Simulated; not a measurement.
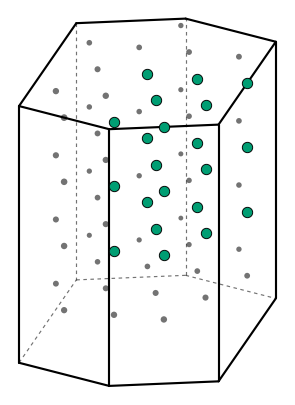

The Γ-centred 4×4×4 k-point mesh of a calculation on ThTe (DFT PBEsol, scalar-relativistic, plane waves, PAW), folded into the first Brillouin zone of the 4-atom cell that was run; each point of the zone's surface is drawn once. One point of each star is marked in colour. Space group Cmcm. The structure was generated and need not be a known form of this composition.

```xyz
4
Lattice="2.3260 -6.1466 0.0000 2.3260 6.1466 0.0000 0.0000 0.0000 4.5840" Properties=species:S:1:pos:R:3 pbc="T T T"
Th    2.3260   -4.3610    1.1460
Th    2.3260    4.3610    3.4380
Te    2.3260   -0.7868    1.1460
Te    2.3260    0.7868    3.4380
```

To how many irreducible points do the crystal's point group and time reversal reduce the mesh (magnetic order left aside)?

Answer. 21 of 64.

List one member of each star with its weight, in the reciprocal vectors of this cell.

Answer.
```csv
k₁,k₂,k₃,weight
0,0,0,1
−1/4,1/4,0,2
0,0,1/4,2
0,1/4,0,4
−1/4,1/4,1/4,4
0,1/4,1/4,8
−1/4,1/2,0,4
−1/2,1/2,0,1
−1/4,1/2,1/4,8
−1/2,1/2,1/4,2
1/4,1/4,0,2
0,0,1/2,1
0,1/2,0,2
−1/4,1/4,1/2,2
1/4,1/4,1/4,4
0,1/4,1/2,4
0,1/2,1/4,4
−1/4,1/2,1/2,4
−1/2,1/2,1/2,1
1/4,1/4,1/2,2
0,1/2,1/2,2
```

How fine is the mesh?

Answer. Spacing |bᵢ|/nᵢ = 0.361, 0.361, 0.343 1/Å (2π included).

Timing: a run of the PBEsol single point behind this (4 atoms in its input) needed 1.8 s (wall time) on 4 threads of Arm Neoverse V2. Launch command: `dft run input.yaml --threads 4 --pin off --max-ram 4096MiB --backend cpu --events-out ev --progress --plain --runs-dir out`. The host was shared, and the program was a development build.
